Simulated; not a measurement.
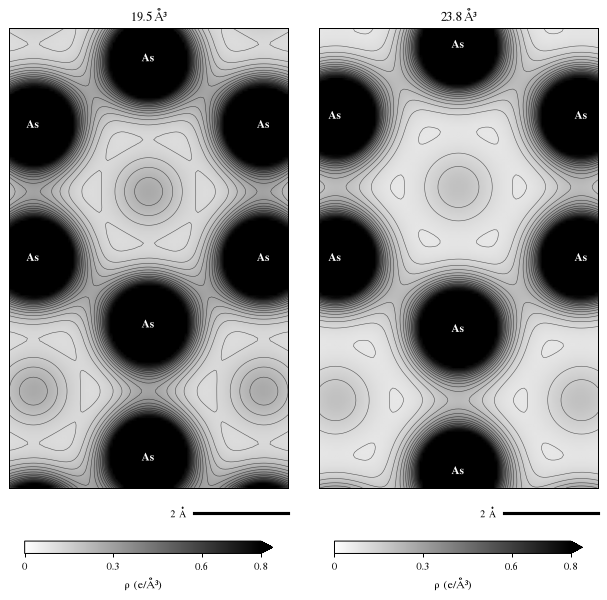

As. The valence charge density (pseudo) of cells scaled evenly to different volumes (given per atom above each panel), on the (001) plane of each (indices in the axes of the cell below), at one length scale and on one colour scale.

A generated structure, not necessarily the stable one; computed without spin polarisation.

Theory: DFT, BLYP, plane waves (420 eV) with PAW, scalar-relativistic.

Core electrons are frozen (PAW), and the valence fields are smoothed inside the atomic spheres.

The largest cell:

```cif
data_structure
_symmetry_space_group_name_H-M 'P 1'
_symmetry_Int_Tables_number 1
_cell_length_a 5.2102
_cell_length_b 5.2102
_cell_length_c 3.0346
_cell_angle_alpha 90.000
_cell_angle_beta 90.000
_cell_angle_gamma 120.000
_cell_volume 71.34
loop_
_atom_site_label
_atom_site_type_symbol
_atom_site_fract_x
_atom_site_fract_y
_atom_site_fract_z
_atom_site_occupancy
As1 As 0.00000 0.00000 0.00000 1
As2 As 0.33333 0.66667 0.50000 1
As3 As 0.66667 0.33333 0.50000 1
```

| volume (Å³/atom) | As–As contact in the plane (Å) | ρ at its midpoint (e/Å³) | pressure (GPa) | 
| --- | --- | --- | --- |
| 19.53 | 2.817 | 0.287 | 6.2 | 
| 21.23 | 2.897 | ? | ? | 
| 23.78 | 3.008 | 0.212 | −5.5 | 

### Estimate the missing row, and compare with the calculation.

Over the known rows ln ρ falls by 1.59 per Å of As–As distance (the line through the two), which gives 0.253 e/Å³ at 2.897 Å; the calculation gives 0.253 e/Å³. For the pressure, a straight line in volume between the neighbouring rows gives 1.5 GPa; the calculation gives 0.0, lower because pressure rises ever faster on compression.

Run times: 3 timed runs behind this (BLYP equation of state; inputs of 3 atoms) took 1.9 to 2.2 s of wall time each, on 2 threads (processor not recorded). The program was a development build.
